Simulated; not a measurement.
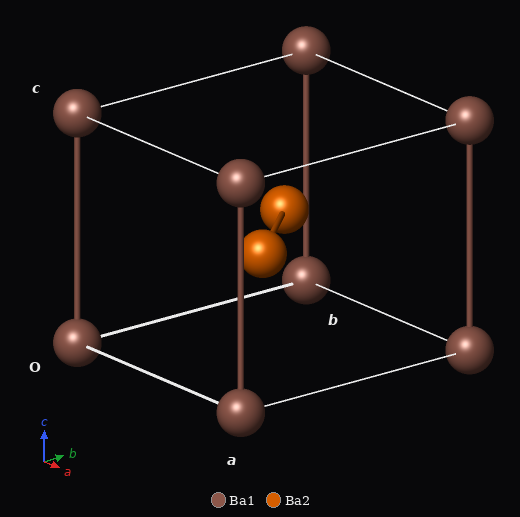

For Ba, coordinates from a relaxation with DFT, revPBE, plane waves (420 eV) with PAW, scalar-relativistic; the starting structure was generated, so it need not be a known form of this composition: one unit cell; atoms that symmetry makes equivalent share a colour (atoms on faces, edges and corners are repeated). Geometry calculated from the standardised cell; symmetry tolerance 0.002 Å.

a = 7.353 Å, b = 7.353 Å, c = 4.368 Å, α = 90.00°, β = 90.00°, γ = 120.00°; space group P6/mmm, No. 191.

One atom of each site: Ba1 (0, 0, 0); Ba2 (1/3, 2/3, 1/2).

Question: Give the multiplicity, Wyckoff letter and site symmetry of each site.

Answer:
| site | Wyckoff | symmetry |
| --- | --- | --- |
| Ba1 | 1a | 6/mmm |
| Ba2 | 2d | -6m2 |

Question: How many free positional parameters does the structure have?

Answer: 0: Ba1 0, Ba2 0.

Cost: the revPBE relaxation behind this (3 atoms in its input) took 14 s of wall time on 2 threads (processor not recorded). The program was a development build.
